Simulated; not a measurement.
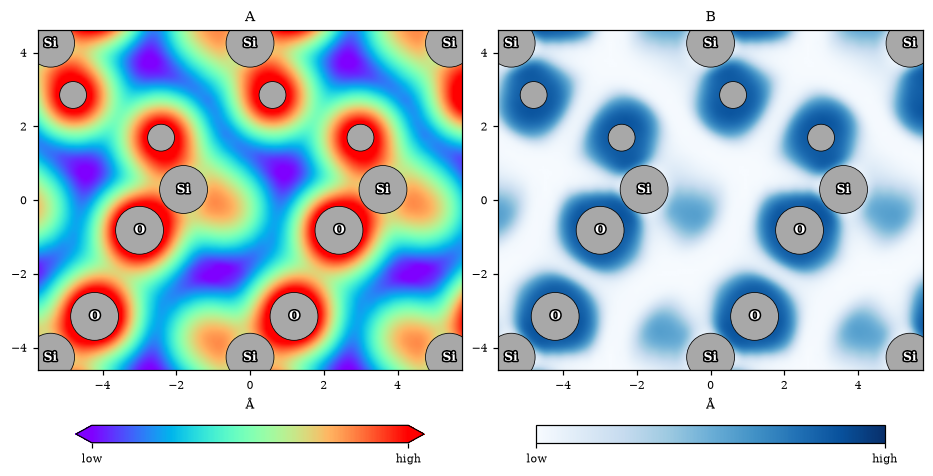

SiO2: 2 fields on the (110) plane of the conventional cell, with unlabelled colour scales. Grey discs cover the atomic cores.

Space group P3₂21; not relaxed (largest force 0.3 eV/Å); computed pressure about −4 GPa in this cell.

These are results of DFT, r2SCAN, plane-wave PAW, default files, scalar-relativistic, frozen cores, not measurements.

Match the panels to the quantities (electron localisation function and valence pseudo-density).

Panel A: valence pseudo-density. Panel B: electron localisation function. From the grid: Si–O (1.63 Å): the density is about 1.2 e/Å³ at the midpoint; the ELF peaks at about 0.85 between the atoms; a polar covalent bond.

Timing: the run behind this (9 atoms in its input) needed 3.4 s on 4 threads of AMD EPYC 9R45 (Zen 5), with a peak memory of 0.68 GiB. The host was shared with other jobs. The program was a development build.
